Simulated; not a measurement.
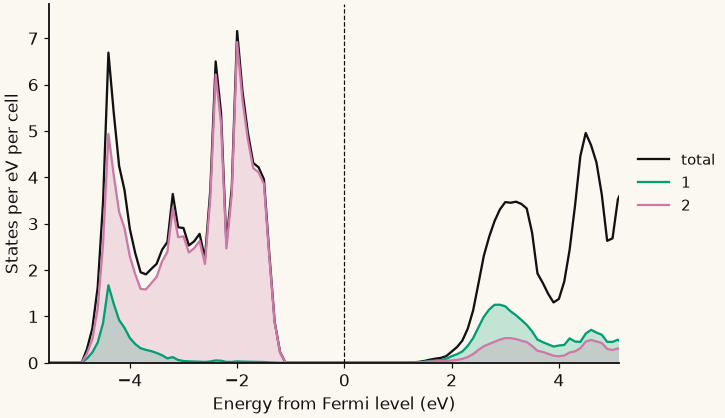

Density of states. Energies are counted from the Fermi level. The partial curves are projected on Löwdin-orthogonalised atomic shells; they sum to less than the total at higher energies, where shells without a projector contribute.

System: MgSe, space group P4/nmm, 4 atoms in the cell.

Computed with an electronic-structure code: DFT PBE, scalar-relativistic, plane waves, PAW, no spin polarisation, 6×6×6 k mesh, 420 eV cutoff, Gaussian smearing of 0.02 eV.

Question: The numbered curves are projections. Which is which? The candidates: Mg, Se.

Answer: 1 is Mg; 2 is Se.

Question: Is there a gap at the Fermi level, and how wide?

Answer: There is a gap; over the k points computed it is 2.24 eV.

The structure is an invented one, so it need not be a known or stable phase.

The PBE single point behind this (4 atoms in its input) took 63 s on one thread of Intel Xeon at 2.7 GHz, with a peak memory of 0.54 GiB. The host was shared, so the time is rough. The program was a development build.
